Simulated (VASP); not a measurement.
**Energy of AlAs along a strain of the cell**

System: AlAs (F-43m, 2 atoms in the cell).
Method: DFT, r2SCAN, plane waves, PAW (VASP 6.6.1).

The 7 runs differ only in the geometry, by a strain of the cell at fixed fractional positions. Against run 4, the strain is εzz = η. The structure was built on a prototype by a generator. The geometry comes from this level: r2SCAN (a point of a series of strains).

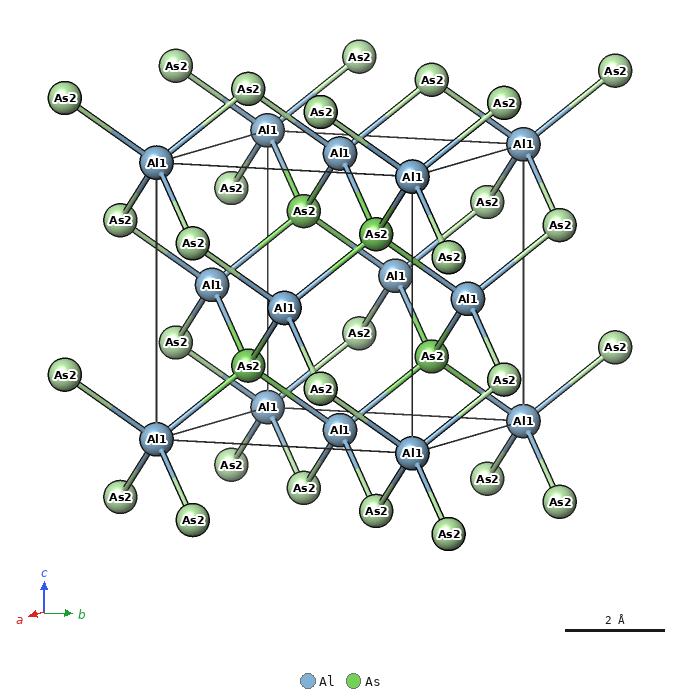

Figure 1. The structure of run 4 (ball-and-stick view of the cell 4 times as large as that of the calculation, set on its symmetry axes, seen slightly off an axis; neighbours outside the cell are drawn fainter; atoms are numbered from 1 in the order of the input).

### INCAR of run 4
```
ENCUT = 520.000000
SIGMA = 0.010000
EDIFF = 1.00e-07
ALGO = Normal
METAGGA = R2SCAN
PREC = Accurate
IBRION = -1
ISIF = 2
ISMEAR = 0
NBANDS = 11
NELM = 120
NSW = 0
LASPH = .TRUE.
LCHARG = .FALSE.
LWAVE = .FALSE.
LREAL = .FALSE.
```

### KPOINTS of run 4
```
KPOINTS created by Atomic Simulation Environment
0
Gamma
8 8 8
0 0 0
```

### KPOINTS_OPT of run 4
```
special points
7
Reciprocal
0.0000000000 0.0000000000 0.0000000000 1
-0.5000000000 -0.5000000000 0.0000000000 1
-0.3750000000 -0.3750000000 0.2500000000 1
-0.3750000000 0.0000000000 0.3750000000 1
0.0000000000 0.0000000000 0.5000000000 1
-0.5000000000 -0.2500000000 0.2500000000 1
0.0000000000 0.5000000000 0.5000000000 1
```

### POSCAR of run 4
```
Al As
 1.0000000000000000
     0.0000000000000000    2.8389246376776147    2.8389246376776147
     2.8389246376776147    0.0000000000000000    2.8389246376776147
     2.8389246376776147    2.8389246376776147    0.0000000000000000
 Al  As
   1   1
Cartesian
  0.0000000000000000  0.0000000000000000 -0.0000000000000000
  1.4194623188388074  1.4194623188388074  1.4194623188388074
```

Command:
```bash
mpirun -np 1 vasp_std
```

Lattice vectors (Å) and fractional positions of run 4:
```
   0.000000    2.838925    2.838925
   2.838925    0.000000    2.838925
   2.838925    2.838925    0.000000
Al -0.000000  0.000000  0.000000
As  0.250000  0.250000  0.250000
```

Run 2 differs from it as follows:
```diff
-     0.0000000000000000    2.8389246376776147    2.8389246376776147
-     2.8389246376776147    0.0000000000000000    2.8389246376776147
-     2.8389246376776147    2.8389246376776147    0.0000000000000000
+     0.0000000000000000    2.8389246376999999    2.7821461449000000
+     2.8389246376999999    0.0000000000000000    2.7821461449000000
+     2.8389246376999999    2.8389246376999999    0.0000000000000000
-  0.0000000000000000  0.0000000000000000 -0.0000000000000000
-  1.4194623188388074  1.4194623188388074  1.4194623188388074
+  0.0000000000000000  0.0000000000000000  0.0000000000000000
+  1.4194623188500000  1.4194623188500000  1.3910730724500000
```

### Results, with one run withheld

| run | strain parameter η (%) | free energy per atom, from the lowest run given (meV) | pressure (GPa) |
| --- | --- | --- | --- |
| 1 | −4.0000 | 13.41 | 3.30 |
| 2 | −2.0000 | ? | ? |
| 3 | −1.0000 | 0.77 | 0.74 |
| 4 | 0.0000 | 0.00 | −0.04 |
| 5 | 1.0000 | 0.90 | −0.78 |
| 6 | 2.0000 | 3.45 | −1.50 |
| 7 | 4.0000 | 13.39 | −2.83 |

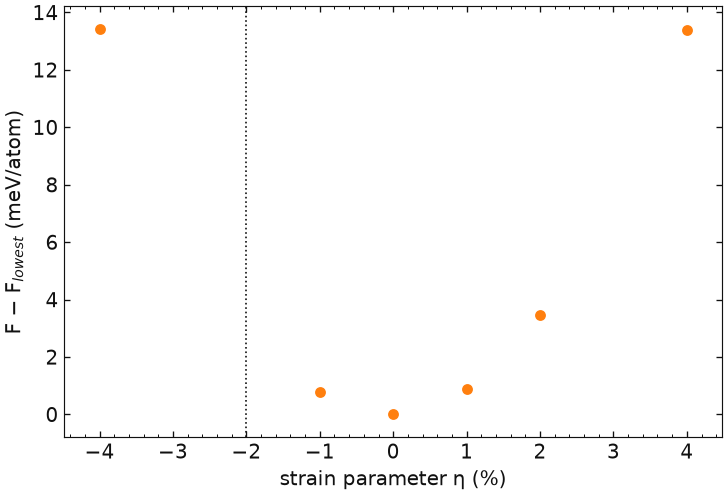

Figure 2. Free energy per atom of the runs given; the dotted line marks run 2.

What should run 2 give?

A cubic polynomial in the coordinate, fitted to the 6 runs given, misses them by under 0.01 meV per atom. With x = η − 0.3333, it reads F = 0.11397 + 0.62578 x + 0.83315 x² − 0.0044642 x³ (meV per atom). At run 2 it gives 3.25 meV per atom, and the run itself gives 3.25. The fit has its minimum at η = −0.0411 %.

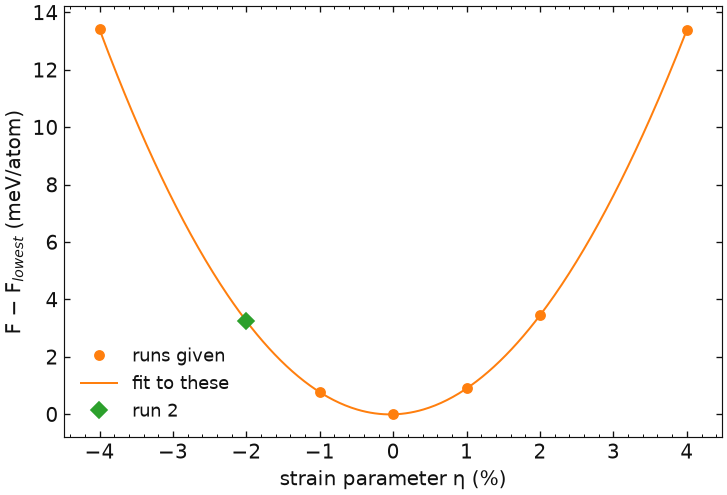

Figure 3. The fit and the withheld run.

### OSZICAR and lines of OUTCAR (run 2)
```
N       E                     dE             d eps       ncg     rms          rms(c)
DAV:   1     0.114403859021E+01    0.11440E+01   -0.31480E+03  1298   0.563E+02
DAV:   2    -0.228457056482E+02   -0.23990E+02   -0.22768E+02  1653   0.923E+01
DAV:   3    -0.239180051916E+02   -0.10723E+01   -0.10700E+01  1663   0.191E+01
DAV:   4    -0.239266316891E+02   -0.86265E-02   -0.86258E-02  1540   0.202E+00
DAV:   5    -0.239267960016E+02   -0.16431E-03   -0.16431E-03  1593   0.272E-01    0.442E+00
DAV:   6    -0.226803213851E+02    0.12465E+01   -0.63132E-01  1464   0.355E+00    0.257E+00
DAV:   7    -0.226828674959E+02   -0.25461E-02   -0.18546E-01  1421   0.200E+00    0.105E+00
DAV:   8    -0.226889939893E+02   -0.61265E-02   -0.11721E-02  1622   0.680E-01    0.195E-01
DAV:   9    -0.226888458399E+02    0.14815E-03   -0.14111E-03  1534   0.164E-01    0.132E-01
DAV:  10    -0.226888841595E+02   -0.38320E-04   -0.12222E-04  1520   0.851E-02    0.411E-02
DAV:  11    -0.226888812253E+02    0.29343E-05   -0.83146E-06  1506   0.140E-02    0.213E-02
DAV:  12    -0.226888821254E+02   -0.90014E-06   -0.45840E-06  1504   0.889E-03    0.425E-03
DAV:  13    -0.226888823300E+02   -0.20460E-06   -0.64501E-07  1456   0.343E-03    0.630E-04
DAV:  14    -0.226888822558E+02    0.74172E-07   -0.21603E-08   829   0.929E-04
   1 F= -.22688882E+02 E0= -.22688882E+02  d E =-.647496E-19
       N       E                     dE             ncg
DAV:   1     0.499123353020E+03   -0.13754E+04      132
DAV:   2     0.355704896230E+03   -0.14342E+03      182
DAV:   3     0.351284094897E+03   -0.44208E+01      170
DAV:   4     0.351255699442E+03   -0.28395E-01      164
DAV:   5     0.351255072715E+03   -0.62673E-03      161
DAV:   6     0.351255052080E+03   -0.20634E-04      178
DAV:   7     0.351255051424E+03   -0.65653E-06      167
DAV:   8     0.351255051402E+03   -0.22008E-07      134
[... from OUTCAR:]
   NELECT =       8.0000    total number of electrons
 E-fermi :   3.8859
  free  energy   TOTEN  =       -22.6888822558 eV
  energy  without entropy=      -22.6888822558  energy(sigma->0) =      -22.68888226
```

Time and hardware: 6 timed runs behind this (r2SCAN single point; inputs of 2 atoms) needed 57 to 93 s of wall time each (median 87 s), on one MPI rank of Intel Xeon Platinum 8488C. The hosts were shared, so the times are rough.
